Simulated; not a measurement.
Band-structure calculation, with input and output: AlN (part 2 of 2)

Continued. System: AlN (Cmcm, 4 atoms in the cell). Method: DFT, HSE06, plane waves, PAW, no spin polarisation; cutoff 420 eV, 6×6×4 k-mesh, fixed occupations. The structure was built on a prototype by a generator. The geometry comes from this level: r2SCAN (a point of a series of strains). It belongs to a series of runs on one base structure; here: uniaxial_x strain +5.5%.

Geometry of the input (Å; fractional positions):
```
3.4728  0.0000  0.0000
-1.7364  2.8513  0.0000
0.0000  0.0000  4.1370
Al 0.3309  0.6619  0.2500
Al 0.6691  0.3381  0.7500
N  0.6715  0.3429  0.2500
N  0.3285  0.6571  0.7500
```

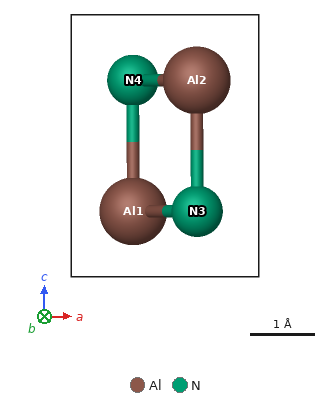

Fig. 1: The structure (ball-and-stick view of the cell of the calculation, along the b axis; atoms are numbered from 1 in the order of the input).

Output, continued:
```
--- Per-component energies (eV) ---
  E_band       = 14.234923
  E_kinetic    = 318.856684
  E_local      = -440.312075  (includes V_loc(G=0)·N_el)
  E_nonlocal   = 106.205481
  E_hartree    = 156.921150
  E_xc         = -165.164862
  E_vxc        = -173.955196  (∫ρ·V_xc dr)
  E_exx        = -35.660549  (= α·E_x^exact, valence–valence)
  E_paw        = -1192.686666  (= ΣΔE_a)
  E_vpaw       = -39.081355  (= ΣTr[D̂ρ^β])
  E_aug_tail   = 0.000192  (compensation charges beyond the density's cutoff)
  E_ewald      = -596.886753
  E_core_change = -0.133989  (= ΣΔE_core)
  E_smearing   = -0.000000  (= −TS)
  E_closure    = -0.000001  (closes the sum)
  Σ components = -1848.861389   (vs F -1848.861389, Δ=0.00e0)
--- Forces (eV/Å), atoms counted from 1 ---
  atom   1  Al     0.00000000     0.00262806     0.00000000
  atom   2  Al    -0.00000000    -0.00262806     0.00000000
  atom   3  N      0.00000000     0.00214444     0.00000000
  atom   4  N     -0.00000000    -0.00214444     0.00000000
  max |Σ_I F_I| component: 4.34e-19 eV/Å
--- Stress (GPa, compression-positive) ---
      -18.554804       0.000000       0.000000
        0.000000      -9.516539       0.000000
        0.000000       0.000000      -8.574760
  P = ⅓ Tr σ = -12.2154 GPa (-122.154 kbar)
--- Band table (eV; the first three rows and the last of 39) ---
  k-point 0: bands = ["-10.3243", "-6.4779", "0.6350", "4.0634", "4.5106", "6.1551", "6.3330", "7.6521", "12.0439", "13.1513", "16.7275", "17.8064", "20.3549"]
  k-point 1: bands = ["-9.9161", "-7.3016", "1.6427", "4.3365", "4.7575", "5.8183", "6.0535", "6.2183", "13.2081", "13.8804", "16.4575", "17.3982", "18.7894"]
  k-point 2: bands = ["-8.7841", "-8.7841", "3.8008", "3.8008", "5.0439", "5.0439", "5.3891", "5.3891", "14.5698", "14.5698", "17.0253", "17.0253", "17.7433"]
  k-point 38: bands = ["-7.7367", "-7.7367", "0.4264", "0.4264", "3.5383", "3.5383", "6.7414", "6.7414", "15.0208", "15.0208", "18.4297", "18.4297", "19.8977"]
```

File bands.tsv:
```
# k_distance	band_0	band_1	band_2	band_3	band_4	band_5	band_6	band_7	band_8	band_9	band_10	band_11	band_12
# fermi_ev = 7.652085
# lock_threshold_ev = 1e-6
# [0, 0, 0] at k_distance = 0.000000
# [0.5, 0, 0] at k_distance = 1.059185
# [0.3333333333, 0.3333333333, 0] at k_distance = 1.687227
# [0, 0, 0.5] at k_distance = 3.155023
# [0.5, 0, 0.5] at k_distance = 4.214208
# [0.3333333333, 0.3333333333, 0.5] at k_distance = 4.842249
# levels_relative_to = fermi_ev
# free_energy_ev = -1848.861389
# largest_residual_norms_ev = 1.160e-4 1.607e-4 5.807e-4 7.314e-4 3.738e-4 7.513e-4 8.693e-4 5.580e-4 6.619e-4 9.062e-4 7.174e-4 1.663e-3 1.293e-3
0.000000	-17.976353	-14.130008	-7.017041	-3.588692	-3.141515	-1.496943	-1.319112	0.000000	4.391776	5.499261	9.075424	10.154357	12.702790
1.059185	-16.169208	-14.933051	-6.539094	-4.905382	-4.462484	-4.215968	-2.947145	-1.083696	5.324234	8.843688	8.971501	10.747936	10.925740
1.687227	-15.458485	-15.379621	-6.862111	-4.516857	-4.433913	-3.904013	-3.803998	-2.204399	6.771189	7.412616	10.237917	10.323657	12.611061
3.155023	-16.436183	-16.436183	-3.851301	-3.851301	-2.608151	-2.608151	-2.263017	-2.263017	6.917760	6.917760	9.373261	9.373261	10.091249
4.214208	-15.374836	-15.374836	-7.577093	-7.577093	-3.075413	-3.075413	-1.510955	-1.510955	6.502093	6.502093	11.237251	11.237251	12.938130
4.842249	-15.188148	-15.188148	-7.146343	-7.146343	-5.105824	-5.105824	-0.619966	-0.619966	8.302956	8.302956	9.771533	9.771533	13.038572
```

File rho_z.tsv:
```
# z_ang	rho[e/angstrom^3]
# format = dft-planar-average/11
# lattice	3.472767387	-0.000000000	0.000000000
# lattice	-1.736383693	2.851255952	0.000000000
# lattice	0.000000000	0.000000000	4.136958624
# sites	4
# site	13	0.000000000	1.887201207	1.034239656
# site	13	1.736383693	0.964054745	3.102718968
# site	7	1.736383693	0.977697845	1.034239656
# site	7	0.000000000	1.873558107	3.102718968
0.000000	2.028043e-1
0.137899	2.133180e-1
0.275797	2.462840e-1
0.413696	3.045087e-1
0.551594	3.892308e-1
0.689493	4.883116e-1
0.827392	5.714934e-1
0.965290	6.149155e-1
1.103189	6.149155e-1
1.241088	5.714934e-1
1.378986	4.883116e-1
1.516885	3.892308e-1
1.654783	3.045087e-1
1.792682	2.462840e-1
1.930581	2.133180e-1
2.068479	2.028043e-1
2.206378	2.133180e-1
2.344277	2.462840e-1
2.482175	3.045087e-1
2.620074	3.892308e-1
2.757972	4.883116e-1
2.895871	5.714934e-1
3.033770	6.149155e-1
3.171668	6.149155e-1
3.309567	5.714934e-1
3.447466	4.883116e-1
3.585364	3.892308e-1
3.723263	3.045087e-1
3.861161	2.462840e-1
3.999060	2.133180e-1
```

File v_z.tsv:
```
# z_ang	v_es[eV]	v_tot[eV]
# format = dft-planar-average/11
# xc	hse06
# density_cutoff_ev	1680
# datasets	Al=:simpson_from_first_knot:soft:fock:shift=0	N=:simpson_from_first_knot:soft:fock:shift=0
# lattice	3.472767387	-0.000000000	0.000000000
# lattice	-1.736383693	2.851255952	0.000000000
# lattice	0.000000000	0.000000000	4.136958624
# sites	4
# site	13	0.000000000	1.887201207	1.034239656
# site	13	1.736383693	0.964054745	3.102718968
# site	7	1.736383693	0.977697845	1.034239656
# site	7	0.000000000	1.873558107	3.102718968
0.000000	8.532115e0	9.020766e-1
0.137899	8.125389e0	3.737613e-1
0.275797	7.006391e0	-9.942142e-1
0.413696	5.191807e0	-3.161308e0
0.551594	2.967807e0	-6.006742e0
0.689493	8.235358e-1	-8.848697e0
0.827392	-8.721992e-1	-1.100973e1
0.965290	-1.811484e0	-1.219702e1
1.103189	-1.811484e0	-1.219702e1
1.241088	-8.721992e-1	-1.100973e1
1.378986	8.235358e-1	-8.848697e0
1.516885	2.967807e0	-6.006742e0
1.654783	5.191807e0	-3.161308e0
1.792682	7.006391e0	-9.942142e-1
1.930581	8.125389e0	3.737613e-1
2.068479	8.532115e0	9.020766e-1
2.206378	8.125389e0	3.737613e-1
2.344277	7.006391e0	-9.942142e-1
2.482175	5.191807e0	-3.161308e0
2.620074	2.967807e0	-6.006742e0
2.757972	8.235358e-1	-8.848697e0
2.895871	-8.721992e-1	-1.100973e1
3.033770	-1.811484e0	-1.219702e1
3.171668	-1.811484e0	-1.219702e1
3.309567	-8.721992e-1	-1.100973e1
3.447466	8.235358e-1	-8.848697e0
3.585364	2.967807e0	-6.006742e0
3.723263	5.191807e0	-3.161308e0
3.861161	7.006391e0	-9.942142e-1
3.999060	8.125389e0	3.737613e-1
```

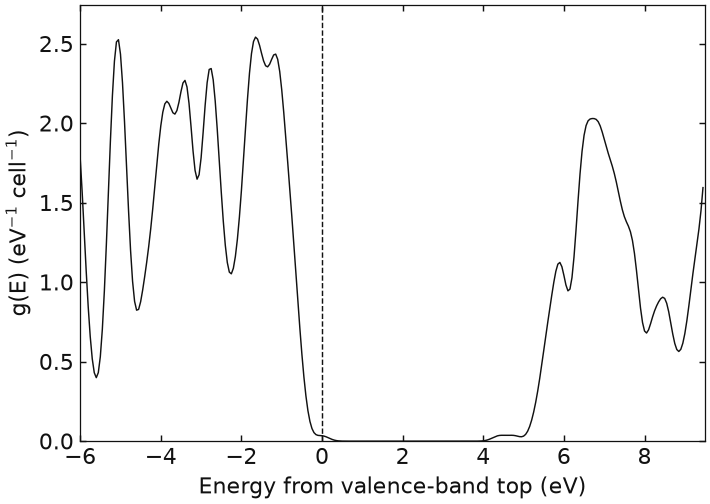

Fig. 2: Density of states (the curve is built from the levels of the k mesh with Gaussians 0.4 eV wide, which also blur the band edges), with energies from the valence-band top. There is a gap of 4.39 eV on the k-point mesh. Small ripples come from the finite k-point mesh.

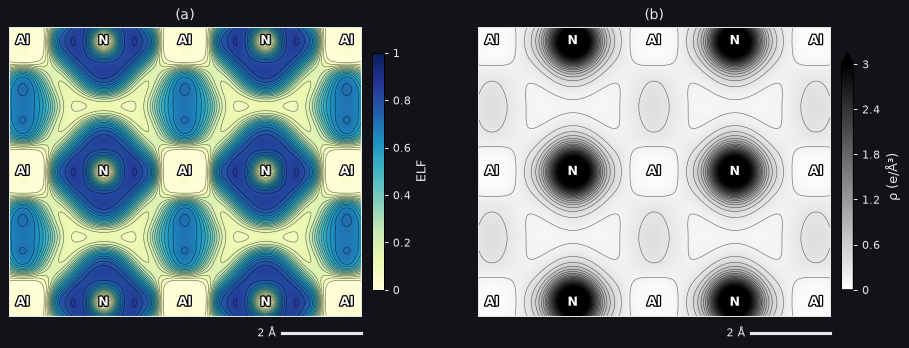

Fig. 3: (a) electron localisation function; (b) valence pseudo-density on the (110) plane of the conventional cell. Atoms in the plane: Al and N. Al–N (2.07 Å): ρ at the midpoint is about 0.49 e/Å³; the ELF is about 0.80 at the midpoint. Away from the nuclei the density in this plane falls to 0.11 e/Å³ at its lowest. The fields are those of the smooth PAW valence density.

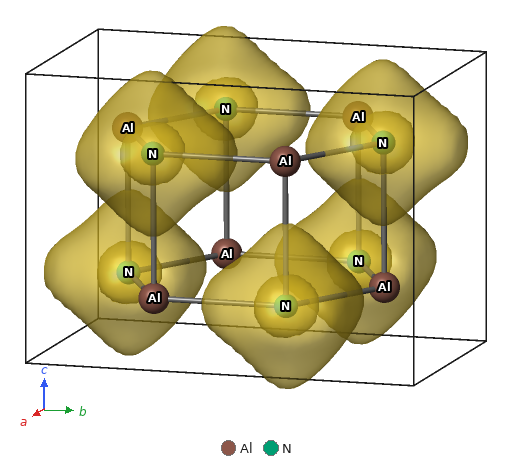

Fig. 4: Isosurface of the electron localisation function at 0.7 (yellow), seen slightly off an axis. Only the valence region is drawn (cores and ρ < 0.01 e/Å³ removed). Sticks mark near contacts. The outline is the cell set on symmetry axes. Along the contacts the grid gives the following. Al–N (1.94 Å): the ELF is about 0.85 at the midpoint. Al–N (2.07 Å): the ELF is about 0.80 at the midpoint.

Timing: the HSE06 single point behind this (4 atoms in its input) took 1.9 min on 4 threads (processor not recorded). Command: `dft run input.yaml --threads 4 --pin off --max-ram 3686MiB --backend cpu --events-out ev --progress --plain --runs-dir out`. The program was a development build.
